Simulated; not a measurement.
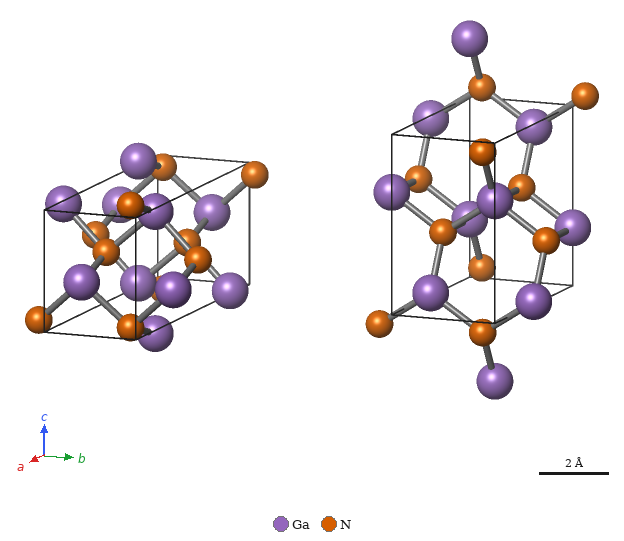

Two geometries of crystalline GaN (built on the GeS-62 type type), drawn at one scale. One is the start of a relaxation, the other its converged end. The picture is a ball-and-stick view of the cell of the calculation, seen slightly off an axis.

Level of theory: DFT, PBEsol, plane waves, PAW. Settings: plane-wave cutoff 420 eV; k-point mesh 4 × 8 × 6; occupations fermi dirac; smearing width 0.03 eV; no spin polarisation; cell and atoms relaxed; force threshold 0.01 eV/Å; at most 120 steps.

Which of the two is the end point?

The right one is the relaxed one. The largest moves relative to the cell, 1.47 Å, are those of Ga atoms. By element the largest moves are Ga 1.47 Å, N 0.62 Å. Cell: a 8.672 → 5.958 Å (−31.3 %), b 2.898 → 3.259 Å (+12.4 %), c 3.638 → 5.377 Å (+47.8 %). Volume +14.1 %. Among the contacts that change: Ga–N 2.817 → 2.039 Å, Ga–N 1.961 → 1.881 Å, Ga–N 1.948 → 1.944 Å. New near contacts form: Ga–N (2.82 → 2.04 Å). Among the angles between lasting bonds that change: N–Ga–N 93.7° → 117.7°, N–Ga–N 96.1° → 113.9°, Ga–N–Ga 96.1° → 113.9°. The space group stays Pnma (No. 62). Over 25 accepted moves (30 points after the start) the energy falls by 952 meV per atom. Largest force component: 1.2 eV/Å at the start, 0.0021 eV/Å at the end. Pressure: 0.55 GPa at the start and 0.01 GPa at the end. The line search rejected the trial step at point 13 of the run, counted from 0. The SCF was repeated 4 times at an unchanged geometry on a basis and grid sized afresh for the cell, which shifted the energy by 64.7 meV per atom at most. Cost: 2.6 min on 4 threads of Arm Neoverse V1, with other jobs on the host, peak memory 0.58 GiB.

Limits of the set-up: without a dispersion correction the spacing of layers or molecules that only dispersion holds together is unreliable.
